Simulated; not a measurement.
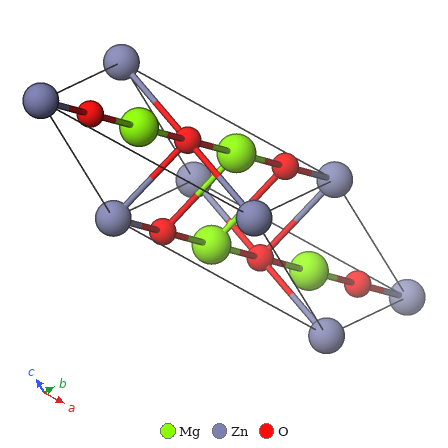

System: Mg₂ZnO₃, space group I4/mmm (No. 139) (cell built by us, not taken from a database). The picture shows the cell.

Input of the run:
```
crystal:
  lattice:
    - [-1.5151314295, 1.5151314295, 6.4108544635]
    - [1.5151314295, -1.5151314295, 6.4108544635]
    - [1.5151314295, 1.5151314295, -6.4108544635]
  atoms:
    - { symbol: Mg, position: [0.6655964218, 0.6655964218, 0.0] }
    - { symbol: Mg, position: [0.3344035782, 0.3344035782, 0.0] }
    - { symbol: Zn, position: [0.0, 0.0, 0.0] }
    - { symbol: O, position: [0.1683194421, 0.1683194421, 0.0] }
    - { symbol: O, position: [0.8316805579, 0.8316805579, 0.0] }
    - { symbol: O, position: [0.5, 0.5, 0.0] }
basis:
  ecutwfc: 420
kpoints:
  mp_grid: { grid: [12, 12, 12] }
hamiltonian:
  xc: pbe
scf:
  occupations: { method: fixed }
output:
  eigenvalues: true
phonons:
  method: dfpt
  dielectric: true
  rigid_motions: translations
  eigenvectors: true
```

Launched with:
```bash
dft run input.yaml --threads 1 --pin off --max-ram 2560MiB --backend cpu --events-out ev --progress --plain --runs-dir out
```

Method: Born effective charges by linear response at the zone centre, in units of the proton charge, Cartesian axes of the given cell; plane waves with PAW datasets. Level: PBE, no spin polarisation.

- wave cutoff: 420 eV
- k mesh: 12×12×12
- occupations: fixed
- pressure: 0 GPa

What does the calculation give for the mean Born effective charge of each atom? The cases: Mg 1; Mg 2; Zn; O 1; O 2; O 3.

The largest in size is that of Zn, 2.34 e, and the charges add up to 0.00 e. O 3 is the most anisotropic: its diagonal components run from −2.48 to −1.79 e. The Born charge xx, in e, is 2.016 for Mg 1, 2.016 for Mg 2, 2.405 for Zn, −1.980 for O 1, −1.980 for O 2 and −2.476 for O 3. The Born charge zz, in e, is 2.107 for Mg 1, 2.107 for Mg 2, 2.217 for Zn, −2.323 for O 1, −2.323 for O 2 and −1.786 for O 3.

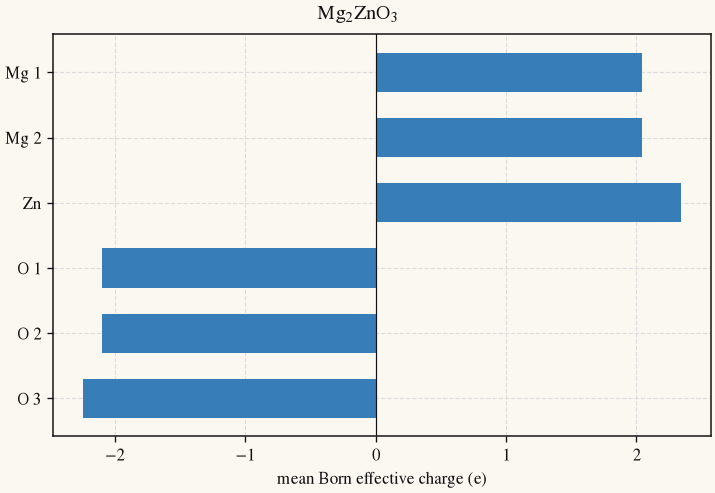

Time and hardware: the PBE phonon run behind this took 34 min on one thread of Intel Xeon 6975P-C (Granite Rapids), with a peak memory of 2.1 GiB. The host was shared, so the time is rough. The program was a development build.
